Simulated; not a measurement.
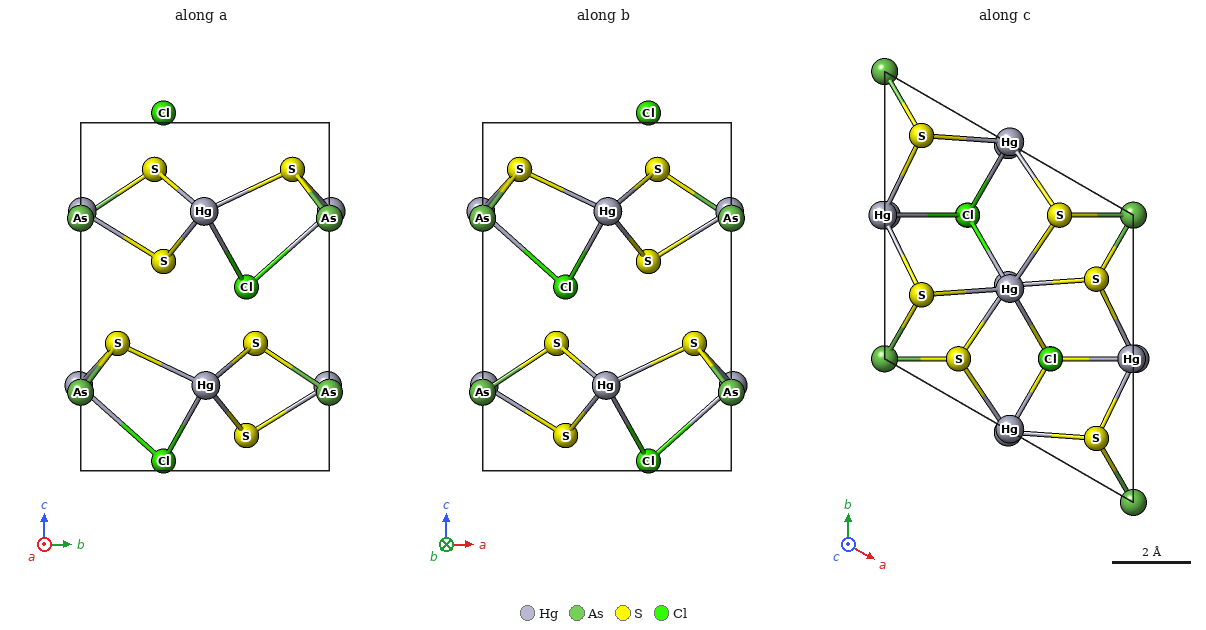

Shown here is a ball-and-stick view of the crystal, taken along the a axis, along the b axis and along the c axis. The frame is the conventional unit cell; atoms at its boundary are shown with their periodic copies.

Edges and angles: a = 7.43 Å, b = 7.43 Å, c = 9.00 Å, α = 90.00°, β = 90.00°, γ = 120.00°.

The composition is Hg₃AsS₄Cl.

### Space group?

P6_3mc (No. 186), with Hg on 6c, As on 2a, S on 6c, S on 2b and Cl on 2b.

### Describe the environment of the Hg atoms.

Three S and one Cl (about 2.5 Å to S, 2.9 Å to Cl).

### How far does the bonding extend?

The contacts within bonding distance build Hg3AsS4Cl layers parallel to (001).

Provenance: a measured structure from the Crystallography Open Database. Earlier steps of the study may have refined or changed the cell and positions. A calculation with the program used it as input.

Timing: the run behind this (18 atoms in its input) took 1.7 min of wall time on one thread of AMD EPYC 7R13 (Zen 3). The host was shared, so the time is rough. The program was a development build.
